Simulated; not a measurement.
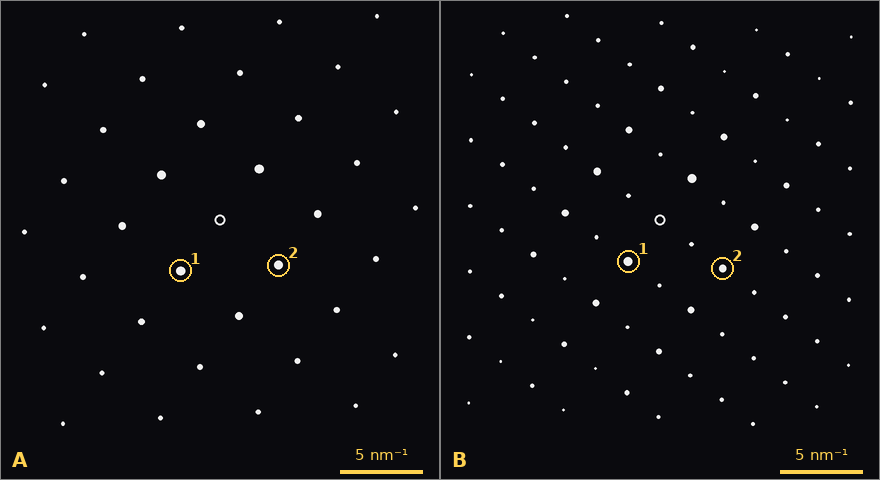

Kinematic electron diffraction patterns (300 kV, B = 0.5 Å², same scale) along [1-10] of the run's own cell, for the start and the end of one relaxation of In with the program, DFT, PAW plane waves, pbesol. k mesh 8×8×4. The start is a generated model structure, and the relaxation ends in the nearest stationary point of its symmetry, not necessarily the ground state. Spot 1 is -1 -1 0 and spot 2 is 0 0 -4 in both.

Start structure:

```
CELL_PARAMETERS angstrom
3.11453 2.12096 0.00000
3.11453 -2.12096 0.00000
0.00000 0.00000 -8.21461
ATOMIC_POSITIONS crystal
In 0.13810 0.86190 0.88910
In 0.36190 0.63810 0.38910
In 0.86190 0.13810 0.11090
In 0.63810 0.36190 0.61090
```

Which pattern belongs to the start structure, and which to the relaxed one?

Answer. B is the start: its cell gives d(1) = 3.115 Å, d(2) = 2.054 Å and an angle of 90.0°. A is the relaxed structure, with d(1) = 2.534 Å (-18.7 %), d(2) = 2.210 Å (+7.6 %) and 90.0°.

Name reflections whose intensity changes strongly on relaxation.

Answer. 0 0 6, 1 1 6, 0 0 2 fade out of sight; 0 0 8 goes from 6 to 17 % of the strongest spot; 1 1 8 goes from 5.1 to 13 % of the strongest spot; 0 0 4 goes from 46 to 80 % of the strongest spot. The relaxed structure has a primitive cell 4 times smaller, so superlattice reflections of the start become extinct.

Summarise the relaxation behind the change.

Answer. The volume changed by -6.1 % to 25.47 Å³ an atom; with the mean shift removed, the atoms moved by up to 0.52 Å relative to the cell; the space group went from Cmce (No. 64) to Fmmm (No. 69); the free energy fell by 1300 meV an atom. Relaxed cell: a = 3.404 Å, b = 3.404 Å, c = 8.841 Å, α = 90.00°, β = 90.00°, γ = 83.81°.

Timing: the run behind this (4 atoms in its input) needed 78 s of wall time on 2 threads of Intel Xeon Platinum 8375C (Ice Lake), with a peak memory of 0.57 GiB. Launch command: `dft run input.yaml --threads 2 --pin off --max-ram 3584MiB --backend cpu --events-out ev --progress --plain --runs-dir out`. The host was shared, so the time is rough. The program was a development build.
